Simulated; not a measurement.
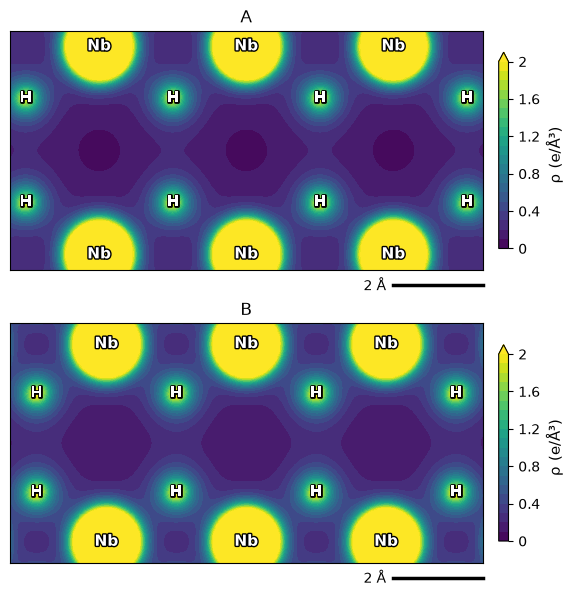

NbH2. The valence charge density (pseudo) of two cells that differ in size, on the (011̄) plane of each (indices in the axes of the calculation cell), at one length scale and on one colour scale: A has 8.4 Å³ an atom and B 7.2.

Space group Fm-3m; a generated structure, not necessarily the stable one; computed without spin polarisation.

Method: DFT PBE, scalar-relativistic, plane waves, PAW.

The density is the valence pseudo-density of a PAW calculation; it isn't the true density close to the nuclei.

Q: What changes from the larger cell to the smaller?

A: From the larger cell to the smaller, Nb–H goes from 2.01 to 1.91 Å, and the density at its midpoint from 0.61 to 0.79 e/Å³; the pressure goes from −9 to 20 GPa.

Time and hardware: two timed runs behind this (PBE single point; inputs of 3 atoms) took 2.1 s of wall time each, on one thread of AMD EPYC 7R43 (Zen 3). The hosts were shared with other jobs. The program was a development build.
